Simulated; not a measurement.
## Sc on Ru(0001): change of the work function

How does one ordered layer of Sc (fcc site) change the work function of Ru(0001), and what dipole does each adsorbate carry?

Program: an electronic-structure code. Level of theory: plane-wave DFT, RPBE, built-in PAW. Results are calculated unless marked as measured.

### Step 1. Set-up

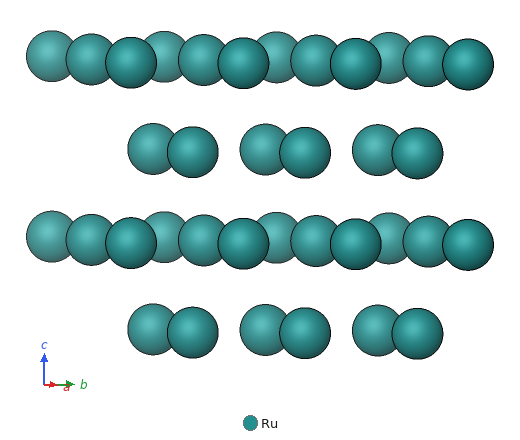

The starting structure, seen from the side, with the c axis up (ruthenium teal). 2×3×1 cells are drawn. Some periodic images of atoms are drawn too.

The cell holds 4 atoms: 4 Ru. Cell: a = 2.700 Å, b = 2.700 Å, c = 24.415 Å, α = 90.0°, β = 90.0°, γ = 60.0°. Vacuum lies along c.

### Step 2. The clean slab

The bare slab comes first, as the zero from which every change is counted. The two lowest layers are held at bulk places and the upper ones relax. The dipole correction removes the false field that a one-sided slab makes across the periodic vacuum, so each face gets a flat vacuum level of its own.

input.yaml

```yaml
crystal:
  lattice:
    - [2.7, 0.0, 0.0]
    - [1.35, 2.3382685902, 0.0]
    - [0.0, 0.0, 24.4152]
  atoms:
    - { symbol: Ru, position: [0.6666666667, 0.6666666667, 0.3686228251] }
    - { symbol: Ru, position: [0.0, 0.0, 0.4562076084] }
    - { symbol: Ru, position: [0.6666666667, 0.6666666667, 0.5437923916] }
    - { symbol: Ru, position: [0.0, 0.0, 0.6313771749] }
kpoints:
  mp_grid: { grid: [13, 13, 1] }
hamiltonian:
  xc: rpbe
scf:
  occupations: { method: fermi_dirac, width: 0.1 }
  convergence: { dr2_threshold: 1.0e-08 }
efield:
  axis: 3
  dipole_correction: true
  ramp_position: 0.97
  ramp_width: 0.06
relax:
  f_tol: 0.02
  max_steps: 60
  constraints: [{ sites: [0, 1] }]
output:
  write_potential: true
  write_density: true
  volumetric_format: npy
```

Command:

```
dft run input.yaml --threads 4 --pin off --max-ram 6144MiB --backend cpu --events-out ev --progress --plain --runs-dir out
```

Numbers of over 12 decimals in the logs are rounded to 6 here.

The program printed:

```text
Engine: dft, aarch64-unknown-linux-gnu
Pseudopotentials: kind: paw
Pseudopotential: Ru, paw, valence charge 16, recommended cutoff 420 eV (normal), Ru.paw
Functional definition: RPBE
  parameter kappa = 0.804
  parameter beta = 0.066725
  exchange = rpbe_x(kappa = kappa, mu = beta*pi^2/3)
  correlation = pbe_c(beta = beta)
Crystal: 4 atoms, lattice volume = 154.141 Å³
Basis set: ecut = 420 eV, 3063 PW (Γ), exchange–correlation on 40×40×360 points (8 copies of the dense FFT grid, shifted against one another)
Bands: 39, of which v1, the nominal top of the filled ones, is band 32 counted from 1 (31 counted from 0)
Symmetry: 6 space group operations
k-points: 21 of 169 (time reversal used)
Non-local potential: Ru, projectors of the file, l = 0: 3, l = 1: 2, l = 2: 2, l = 3: 1
PAW form: soft (Blöchl's): semilocal exchange-correlation on the pseudo side does not see the compensation charge
PAW frozen core: Ru, regenerated for the run's functional, and the local potential with it (the file was generated under x = pbe(κ = 0.804, μ = 0.219515), c = pbe(β = 0.066725))
PAW one-centre angular grid: Ru, 590 points (default); XC on 64 Gauss nodes
Initial density: superposition of atomic densities (neutral atoms: chi_scale 0, normalization atom), corrected by the library's trained network
Initial wavefunctions: pseudopotential atomic-orbital guess
Functional: x = rpbe, c = pbe(β = 0.066725)
SCF iter   1: F=—  HF=-23542.055899 eV  |F-HF|=—  |Δ(HF+E_count)|=         —  Δρ=7.69e-3  dr2=2.80e-1  ethr=1.77e-3  p=0.000 e·Å  D=2.55e-14 V/Å  ΔV_dip=-0.00 eV  dr2_dipole=1.83e-7  V_vac-E_F(+/−)=4.68/4.68 eV  ⟨swp⟩=7.6  Hψ=3628  notcnv=0
efield: sawtooth ramp at fractional position 0.9700 (set: `efield.ramp_position`, or a place that a band, a saddle search or an elastic batch's reference lends), width 0.0600; the density the first Hamiltonian is built on has a dipole p = 0.000 e·Å; the dipole correction subtracts the counter field D = 2.55e-14 V/Å, which shifts the + side's vacuum level by -0.00 eV against the − side's; the planar-averaged density in the ramp window peaks in size at 5.1e-6 e/Å³
preconditioner: auto → LDOS  [metal: Δε(μ)=0.025 eV  Ē_g=4.706 eV  σ=0.100 eV  W_gap=0.06  n_scr=18 (ndim 8)  ℏωp=16.9 eV  f_vac=0.584  D(μ)=4.89/eV (n_scr^D=18)  β→1.0]
SCF iter   2: F=—  HF=-23542.055300 eV  |F-HF|=—  |Δ(HF+E_count)|=   5.99e-4  Δρ=2.69e-3  dr2=1.78e-2  ethr=4.38e-4  p=-0.000 e·Å  D=-8.12e-6 V/Å  ΔV_dip=0.00 eV  dr2_dipole=1.27e-7  V_vac-E_F(+/−)=4.83/4.83 eV  ⟨swp⟩=2.0  Hψ=1062  notcnv=0
SCF iter   3: F=—  HF=-23542.053787 eV  |F-HF|=—  |Δ(HF+E_count)|=   1.51e-3  Δρ=5.79e-4  dr2=8.60e-4  ethr=2.77e-5  p=-0.000 e·Å  D=-4.40e-6 V/Å  ΔV_dip=0.00 eV  dr2_dipole=2.86e-13  V_vac-E_F(+/−)=4.89/4.89 eV  ⟨swp⟩=2.4  Hψ=1308  notcnv=0
SCF iter   4: F=—  HF=-23542.053745 eV  |F-HF|=—  |Δ(HF+E_count)|=   4.25e-5  Δρ=1.50e-4  dr2=9.91e-5  ethr=1.34e-6  p=-0.000 e·Å  D=-2.25e-6 V/Å  ΔV_dip=0.00 eV  dr2_dipole=1.55e-8  V_vac-E_F(+/−)=4.89/4.89 eV  ⟨swp⟩=2.3  Hψ=1289  notcnv=0
SCF iter   5: F=—  HF=-23542.053731 eV  |F-HF|=—  |Δ(HF+E_count)|=   1.37e-5  Δρ=5.03e-5  dr2=7.01e-6  ethr=1.55e-7  p=-0.000 e·Å  D=-1.58e-6 V/Å  ΔV_dip=0.00 eV  dr2_dipole=3.26e-10  V_vac-E_F(+/−)=4.90/4.90 eV  ⟨swp⟩=3.0  Hψ=1454  notcnv=0
SCF iter   6: F=—  HF=-23542.053735 eV  |F-HF|=—  |Δ(HF+E_count)|=   3.94e-6  Δρ=1.70e-5  dr2=1.11e-6  ethr=1.10e-8  p=-0.000 e·Å  D=-1.70e-6 V/Å  ΔV_dip=0.00 eV  dr2_dipole=6.43e-10  V_vac-E_F(+/−)=4.90/4.90 eV  ⟨swp⟩=2.6  Hψ=1381  notcnv=0
SCF iter   7: F=—  HF=-23542.053735 eV  |F-HF|=—  |Δ(HF+E_count)|=   5.96e-8  Δρ=7.04e-6  dr2=1.57e-7  ethr=1.73e-9  p=-0.000 e·Å  D=-6.22e-7 V/Å  ΔV_dip=0.00 eV  dr2_dipole=1.98e-11  V_vac-E_F(+/−)=4.91/4.91 eV  ⟨swp⟩=2.3  Hψ=1346  notcnv=0
SCF iter   8: F=—  HF=-23542.053735 eV  |F-HF|=—  |Δ(HF+E_count)|=   1.49e-7  Δρ=2.73e-6  dr2=1.21e-8  ethr=2.46e-10  p=-0.000 e·Å  D=-3.99e-7 V/Å  ΔV_dip=0.00 eV  dr2_dipole=1.40e-11  V_vac-E_F(+/−)=4.91/4.91 eV  ⟨swp⟩=2.2  Hψ=1221  notcnv=0
SCF iter   9: F=-23542.053735 eV  HF=-23542.053735 eV  |F-HF|=2.65e-9  |Δ(HF+E_count)|=   4.12e-8  Δρ=5.59e-7  dr2=3.57e-10  ethr=1.56e-11  p=-0.000 e·Å  D=-1.05e-7 V/Å  ΔV_dip=0.00 eV  dr2_dipole=2.15e-12  V_vac-E_F(+/−)=4.91/4.91 eV  ⟨swp⟩=10.4  Hψ=6071  notcnv=0
SCF 1 converged in 9 iterations: F = -23542.053735 eV  dr2 = 3.57e-10
  greatest PAW one-centre occupation: 0.997 electrons in one spin orbital (limit 2), on the Ru atom at site 3 (counted from 0), in its partial waves of l = 0
relax step   1: F+E_penalty+E_count = -23542.05373503 eV  Δ(F+E_penalty+E_count) = +0.000e0 eV  max|allowed force component| = 5.715e-1 eV/Å  Δτ_max = 0.0000 Å  (9 SCF iters, accepted)
Initial density: handed on by an earlier stage of this run
Initial wavefunctions: those handed on with the density
iter 1 solved again at ethr=1.10e-5 eV; its pass at ethr=3.10e-3 eV (dr2=7.01e-3 eV) is discarded
SCF iter   1: F=—  HF=-23542.065765 eV  |F-HF|=—  |Δ(HF+E_count)|=         —  Δρ=2.03e-3  dr2=6.84e-3  ethr=1.10e-5  p=-0.000 e·Å  D=-1.20e-7 V/Å  ΔV_dip=0.00 eV  dr2_dipole=2.74e-4  V_vac-E_F(+/−)=4.90/4.90 eV  ⟨swp⟩=2.2  Hψ=2604  notcnv=0
efield: sawtooth ramp at fractional position 0.9700 (set: `efield.ramp_position`, or a place that a band, a saddle search or an elastic batch's reference lends), width 0.0600; the density the first Hamiltonian is built on has a dipole p = -0.000 e·Å; the dipole correction subtracts the counter field D = -1.20e-7 V/Å, which shifts the + side's vacuum level by +0.00 eV against the − side's; the planar-averaged density in the ramp window peaks in size at 1.5e-6 e/Å³
preconditioner: auto → LDOS  [metal: Δε(μ)=0.028 eV  Ē_g=4.726 eV  σ=0.100 eV  W_gap=0.07  n_scr=18 (ndim 8)  ℏωp=16.9 eV  f_vac=0.583  D(μ)=5.04/eV (n_scr^D=18)  β→1.0]
SCF iter   2: F=—  HF=-23542.065670 eV  |F-HF|=—  |Δ(HF+E_count)|=   9.50e-5  Δρ=1.14e-3  dr2=4.36e-3  ethr=1.07e-5  p=0.001 e·Å  D=1.34e-3 V/Å  ΔV_dip=-0.03 eV  dr2_dipole=1.46e-4  V_vac-E_F(+/−)=4.85/4.88 eV  ⟨swp⟩=2.5  Hψ=1664  notcnv=0
SCF iter   3: F=—  HF=-23542.064934 eV  |F-HF|=—  |Δ(HF+E_count)|=   7.37e-4  Δρ=4.21e-4  dr2=6.76e-4  ethr=6.82e-6  p=0.001 e·Å  D=8.61e-4 V/Å  ΔV_dip=-0.02 eV  dr2_dipole=1.12e-6  V_vac-E_F(+/−)=4.87/4.89 eV  ⟨swp⟩=2.0  Hψ=1187  notcnv=0
SCF iter   4: F=—  HF=-23542.064790 eV  |F-HF|=—  |Δ(HF+E_count)|=   1.43e-4  Δρ=9.80e-5  dr2=2.02e-5  ethr=1.06e-6  p=0.001 e·Å  D=9.36e-4 V/Å  ΔV_dip=-0.02 eV  dr2_dipole=8.08e-7  V_vac-E_F(+/−)=4.86/4.89 eV  ⟨swp⟩=3.3  Hψ=1595  notcnv=0
SCF iter   5: F=—  HF=-23542.064781 eV  |F-HF|=—  |Δ(HF+E_count)|=   9.34e-6  Δρ=2.74e-5  dr2=2.88e-6  ethr=3.15e-8  p=0.001 e·Å  D=1.04e-3 V/Å  ΔV_dip=-0.03 eV  dr2_dipole=7.85e-10  V_vac-E_F(+/−)=4.86/4.88 eV  ⟨swp⟩=2.5  Hψ=1405  notcnv=0
SCF iter   6: F=—  HF=-23542.064786 eV  |F-HF|=—  |Δ(HF+E_count)|=   4.42e-6  Δρ=1.08e-5  dr2=6.28e-7  ethr=4.49e-9  p=0.001 e·Å  D=1.09e-3 V/Å  ΔV_dip=-0.03 eV  dr2_dipole=1.15e-8  V_vac-E_F(+/−)=4.86/4.88 eV  ⟨swp⟩=2.1  Hψ=1240  notcnv=0
SCF iter   7: F=—  HF=-23542.064786 eV  |F-HF|=—  |Δ(HF+E_count)|=   6.84e-8  Δρ=3.82e-6  dr2=3.25e-8  ethr=9.81e-10  p=0.001 e·Å  D=1.12e-3 V/Å  ΔV_dip=-0.03 eV  dr2_dipole=4.55e-9  V_vac-E_F(+/−)=4.86/4.88 eV  ⟨swp⟩=2.1  Hψ=1228  notcnv=0
SCF iter   8: F=-23542.064786 eV  HF=-23542.064786 eV  |F-HF|=1.33e-8  |Δ(HF+E_count)|=   1.97e-8  Δρ=1.43e-6  dr2=5.46e-9  ethr=1.56e-11  p=0.001 e·Å  D=1.14e-3 V/Å  ΔV_dip=-0.03 eV  dr2_dipole=4.09e-10  V_vac-E_F(+/−)=4.86/4.88 eV  ⟨swp⟩=10.9  Hψ=6367  notcnv=0
SCF 2 converged in 8 iterations: F = -23542.064786 eV  dr2 = 5.46e-9
relax step   2: F+E_penalty+E_count = -23542.06478560 eV  Δ(F+E_penalty+E_count) = -1.105e-2 eV  max|allowed force component| = 1.143e-1 eV/Å  Δτ_max = 0.0419 Å  (8 SCF iters, accepted)
SCF iter   1: F=—  HF=-23542.065368 eV  |F-HF|=—  |Δ(HF+E_count)|=         —  Δρ=4.93e-4  dr2=2.08e-3  ethr=3.92e-6  p=0.001 e·Å  D=1.14e-3 V/Å  ΔV_dip=-0.03 eV  dr2_dipole=6.80e-4  V_vac-E_F(+/−)=4.86/4.88 eV  ⟨swp⟩=2.5  Hψ=1617  notcnv=0
efield: sawtooth ramp at fractional position 0.9700 (set: `efield.ramp_position`, or a place that a band, a saddle search or an elastic batch's reference lends), width 0.0600; the density the first Hamiltonian is built on has a dipole p = 0.001 e·Å; the dipole correction subtracts the counter field D = 1.14e-3 V/Å, which shifts the + side's vacuum level by -0.03 eV against the − side's; the planar-averaged density in the ramp window peaks in size at 1.5e-6 e/Å³
preconditioner: auto → LDOS  [metal: Δε(μ)=0.038 eV  Ē_g=4.717 eV  σ=0.100 eV  W_gap=0.09  n_scr=18 (ndim 8)  ℏωp=16.9 eV  f_vac=0.583  D(μ)=5.05/eV (n_scr^D=18)  β→1.0]
SCF iter   2: F=—  HF=-23542.065348 eV  |F-HF|=—  |Δ(HF+E_count)|=   2.06e-5  Δρ=2.05e-4  dr2=1.97e-4  ethr=3.25e-6  p=0.001 e·Å  D=9.02e-4 V/Å  ΔV_dip=-0.02 eV  dr2_dipole=9.09e-6  V_vac-E_F(+/−)=4.86/4.89 eV  ⟨swp⟩=2.0  Hψ=1211  notcnv=0
SCF iter   3: F=—  HF=-23542.065328 eV  |F-HF|=—  |Δ(HF+E_count)|=   1.99e-5  Δρ=1.36e-4  dr2=6.88e-5  ethr=3.08e-7  p=0.001 e·Å  D=9.27e-4 V/Å  ΔV_dip=-0.02 eV  dr2_dipole=2.22e-8  V_vac-E_F(+/−)=4.86/4.89 eV  ⟨swp⟩=3.0  Hψ=1672  notcnv=0
SCF iter   4: F=—  HF=-23542.065308 eV  |F-HF|=—  |Δ(HF+E_count)|=   1.97e-5  Δρ=1.86e-5  dr2=6.17e-7  ethr=1.08e-7  p=0.001 e·Å  D=9.12e-4 V/Å  ΔV_dip=-0.02 eV  dr2_dipole=1.60e-8  V_vac-E_F(+/−)=4.86/4.89 eV  ⟨swp⟩=2.4  Hψ=1265  notcnv=0
SCF iter   5: F=—  HF=-23542.065308 eV  |F-HF|=—  |Δ(HF+E_count)|=   3.71e-7  Δρ=8.03e-6  dr2=1.92e-7  ethr=9.64e-10  p=0.001 e·Å  D=9.11e-4 V/Å  ΔV_dip=-0.02 eV  dr2_dipole=4.51e-9  V_vac-E_F(+/−)=4.86/4.89 eV  ⟨swp⟩=3.1  Hψ=1786  notcnv=0
SCF iter   6: F=—  HF=-23542.065308 eV  |F-HF|=—  |Δ(HF+E_count)|=   1.70e-7  Δρ=3.96e-6  dr2=4.74e-8  ethr=3.00e-10  p=0.001 e·Å  D=9.08e-4 V/Å  ΔV_dip=-0.02 eV  dr2_dipole=1.96e-10  V_vac-E_F(+/−)=4.86/4.89 eV  ⟨swp⟩=2.3  Hψ=1340  notcnv=0
SCF iter   7: F=-23542.065308 eV  HF=-23542.065308 eV  |F-HF|=1.28e-8  |Δ(HF+E_count)|=   1.70e-8  Δρ=1.12e-6  dr2=3.03e-9  ethr=1.56e-11  p=0.001 e·Å  D=9.04e-4 V/Å  ΔV_dip=-0.02 eV  dr2_dipole=4.16e-10  V_vac-E_F(+/−)=4.86/4.89 eV  ⟨swp⟩=8.7  Hψ=6486  notcnv=0
SCF 3 converged in 7 iterations: F = -23542.065308 eV  dr2 = 3.03e-9
relax step   3: F+E_penalty+E_count = -23542.06530803 eV  Δ(F+E_penalty+E_count) = -5.224e-4 eV  max|allowed force component| = 8.338e-3 eV/Å  Δτ_max = 0.0076 Å  (7 SCF iters, accepted)
NSCF: frozen V_eff on 21 k-points
the band table was solved once a step of the walk had ended and its energy, with any forces and stress, was formed, with the checks that follow a solve (3511 applications of the Hamiltonian). They found nothing against the state; the energy, forces and stress were not computed again (output.eigenvalues in the input reference)
WARN: The input density's exchange-correlation potential varies sharply where the density is thin. Do not read a vacuum level from v_tot or v_xc, or from such a field of the output density. On a cell that repeats whose density bears no net charge and no dipole along the vacuum's axis use v_es (v_loc + v_h of the components); under efield.dipole_correction with no amplitude use v_es + v_field, which holds any external [...]
SCF converged after 7 iterations
Free energy (F): -23542.065308 eV
Harris-Foulkes:  -23542.065308 eV  (|F-HF|=1.28e-8)
Internal energy: -23541.901512 eV  (E = F + TS)
E sigma→0 (E₀):  -23541.983410 eV
Entropy (-TS):   -0.163796 eV (-40.949 meV/atom)
Fermi energy:    5.219849 eV
Dipole field:    D = 0.000935 V/Å  (p = 0.000796 e·Å, saw-weighted, corrected)
Work function:   Φ+ = 4.8638 eV   Φ− = 4.8866 eV
Levels:          The Fermi level and band energies are counted from a zero that moves with the ramp; work functions are not
--- Per-component energies (eV) ---
  E_band       = -1372.229303
  E_kinetic    = 2053.604115
  E_local      = -107931.026171  (includes V_loc(G=0)·N_el)
  E_nonlocal   = 1370.687244
  E_hartree    = 52486.094319
  E_xc         = -760.037911
  E_vxc        = -952.586073  (∫ρ·V_xc dr)
  E_paw        = -13872.234148  (= ΣΔE_a)
  E_vpaw       = -885.103768  (= ΣTr[D̂ρ^β])
  E_aug_tail   = -0.000722  (compensation charges beyond the density's cutoff)
  E_efield     = 0.000000  (sawtooth field / dipole correction)
  E_vefield    = -0.000521  (∫n·V_field dr)
  E_ewald      = 43111.412549
  E_core_change = -0.400788  (= ΣΔE_core)
  E_smearing   = -0.163796  (= −TS)
  E_closure    = -0.000000  (closes the sum)
  Σ components = -23542.065308   (vs F -23542.065308, Δ=0.00e0)
--- Forces (eV/Å), atoms counted from 1 ---
  atom   1  Ru     0.00000000     0.00000000     0.37420844
  atom   2  Ru    -0.00000000     0.00000000    -0.36304769
  atom   3  Ru    -0.00000000    -0.00000000    -0.00283791
  atom   4  Ru    -0.00000000    -0.00000000    -0.00833818
  max |Σ_I F_I| component: 1.53e-5 eV/Å
--- Band table (eV; the first three rows and the last of 21) ---
  k-point 0: bands = [... 28 lower, 3.2475, 3.2475, 3.4472, 4.4329, 4.4329, 5.3200, 5.3708, 5.3708, ... 3 higher]
  k-point 1: bands = [... 28 lower, 3.2679, 3.3908, 3.5073, 4.2809, 4.3770, 4.8863, 5.1512, 5.3199, ... 3 higher]
  k-point 2: bands = [... 28 lower, 3.3709, 3.5790, 3.8104, 3.8350, 4.2743, 4.4146, 4.9441, 5.2292, ... 3 higher]
  k-point 20: bands = [... 28 lower, 3.3084, 3.9643, 4.6048, 5.7680, 5.7899, 5.9544, 6.3692, 6.5394, ... 3 higher]
--- Relaxed structure (3 steps of the walk, 3 accepted, 0 SCFs on fresh bases) ---
  F+E_penalty+E_count = -23542.06530803 eV   max|allowed force component| = 8.338e-3 eV/Å
  atoms:
    - { symbol: Ru, position: [0.666667, 0.666667, 0.3686228251] }
    - { symbol: Ru, position: [0.0, 0.0, 0.456208] }
    - { symbol: Ru, position: [0.666667, 0.666667, 0.545369] }
    - { symbol: Ru, position: [-1.4936934582974936e-19, 0, 0.631228] }
```

Wall time 17 s (4 threads of Arm Neoverse N1, shared host); peak memory 0.51 GiB.

Relaxation path:

| step | energy less that of the first step (eV) | largest force component (eV/Å) |
| --- | --- | --- |
| 1 | 0.0000 | 0.5715 |
| 2 | -0.0111 | 0.1143 |
| 3 | -0.0116 | 0.0083 |

The run keeps the 6 symmetry operations that it works with, so distortions that break them were not tested.

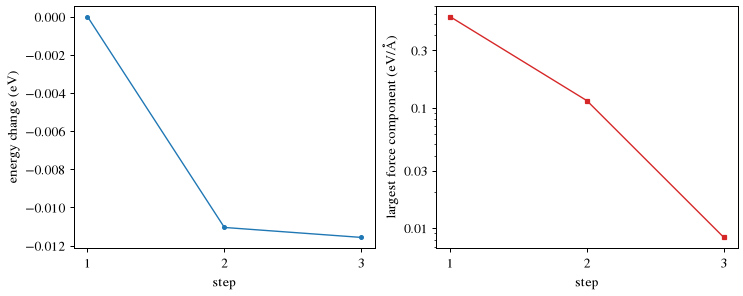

Energy and largest force along the relaxation.

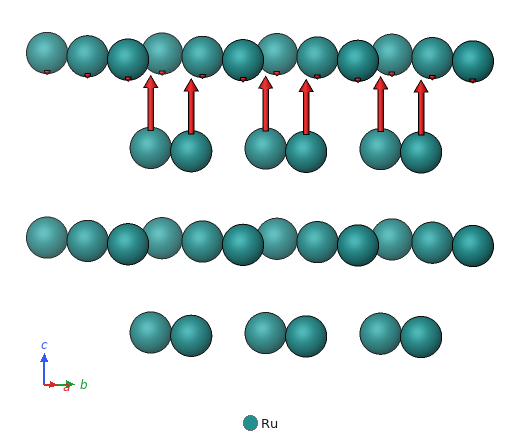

Displacements in the relaxation, exaggerated; the longest in the cell stands for 0.04 Å. 2×3×1 cells are drawn. Some periodic images of atoms are drawn too.

The atoms that moved most (Å):

| atom | dx | dy | dz | length |
| --- | --- | --- | --- | --- |
| Ru3 | 0.000 | 0.000 | 0.038 | 0.038 |

The relaxed structure:

```cif
data_structure
_symmetry_space_group_name_H-M 'P 1'
_symmetry_Int_Tables_number 1
_cell_length_a 2.7000
_cell_length_b 2.7000
_cell_length_c 24.4152
_cell_angle_alpha 90.000
_cell_angle_beta 90.000
_cell_angle_gamma 60.000
_cell_volume 154.14
loop_
_atom_site_label
_atom_site_type_symbol
_atom_site_fract_x
_atom_site_fract_y
_atom_site_fract_z
_atom_site_occupancy
Ru1 Ru 0.66667 0.66667 0.36862 1
Ru2 Ru 0.00000 0.00000 0.45621 1
Ru3 Ru 0.66667 0.66667 0.54537 1
Ru4 Ru 0.00000 0.00000 0.63123 1
```

This step gave:

```yaml
energy_at_zero_smearing: -23541.9834 eV
work_function_upper_face: 4.864 eV
work_function_lower_face: 4.887 eV
dipole_along_the_normal: 7.96e-4 e·Å
step_between_the_vacuum_levels: -0.02283 eV
```

Running mean over 2.138 Å of the planar mean; the ramp of the sawtooth is left out. Electron's electrostatic potential energy less the Fermi level against z:

| z (Å) | electron's electrostatic potential energy less the Fermi level (eV) |
| --- | --- |
| 3 | 4.89 |
| 4 | 4.89 |
| 5 | 4.88 |
| 6 | 4.79 |
| 7 | 3.75 |
| 8 | -6.40 |
| 9 | -14.3 |
| 10 | -14.7 |
| 11 | -14.8 |
| 12 | -14.4 |
| 13 | -14.8 |
| 14 | -15.3 |
| 15 | -14.9 |
| 16 | -11.8 |
| 17 | 1.42 |
| 18 | 4.60 |
| 19 | 4.84 |
| 20 | 4.86 |
| 21 | 4.86 |

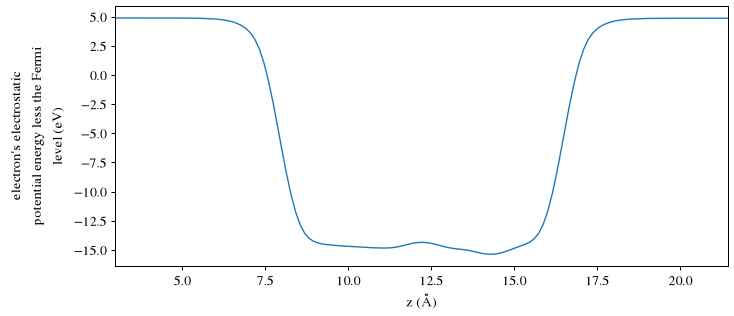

Electron's electrostatic potential energy less the Fermi level against z.

The relaxation took 3 steps and lowered the energy by 0.012 eV; the largest force on the free atoms ends at 0.0083 eV/Å.

The work function of the upper face is 4.86 eV.

(Part 1 of 4 ends here.)

[Logs are printed without paths, hosts, clocks, repeated set-up lines and the standing remarks that a program may print on its own settings, such as how far it seeks lower states.]

[Hosts, paths, dates, database ids (printed as entryN), source tags and the programs' standing remarks are cut or masked in the printed files.]

[Maps of the electrostatic potential energy from the program leave out the sawtooth potential of an applied field or a dipole correction, so their vacuum need not be flat; planar profiles and work functions include it.]
